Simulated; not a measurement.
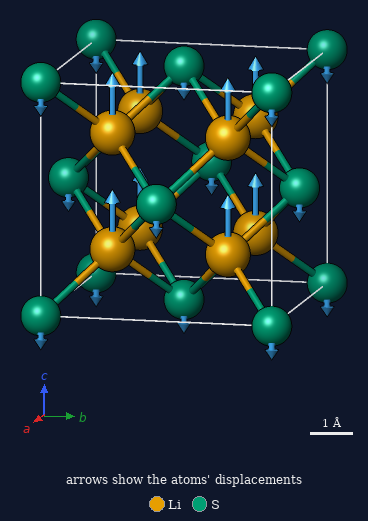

One vibrational mode of solid Li$_{2}$S (a generated structure) at the zone centre. The blue arrows are the displacements of the atoms (eigenvector over the root of the mass), of arbitrary overall length and sign. A ball-and-stick model of the conventional cell (4 times the calculation's cell), seen slightly off an axis. Lengths and directions refer to the drawn axes.

Level of theory: DFT PBE, scalar-relativistic, plane waves, PAW. Set-up: plane-wave cutoff 420 eV; k-point mesh 8 × 8 × 8; occupations fixed; no spin polarisation.

Frequencies are those without the non-analytic (LO–TO) term.

Q: What mode is this, and where does it lie in the spectrum?

A: This is the T₁u mode (triply degenerate; one member of the set is drawn) at 319 cm⁻¹, the lowest optical level, infrared-active by symmetry. The Li sublattice moves against the S sublattice, along c; the kinetic energy is shared as Li 70 %, S 30 %. Its infrared intensity is 26 (D/Å)²/amu for the set. The value is the transverse one; the longitudinal partner lies at 451 cm⁻¹.

Run time: the PBE phonon run behind this took 61 s on one thread of Arm Neoverse V2, with a peak memory of 0.59 GiB. Command: `dft run input.yaml --threads 1 --pin off --max-ram 2048MiB --backend cpu --events-out ev --progress --plain --runs-dir out`. The host was shared, and the program was a development build.
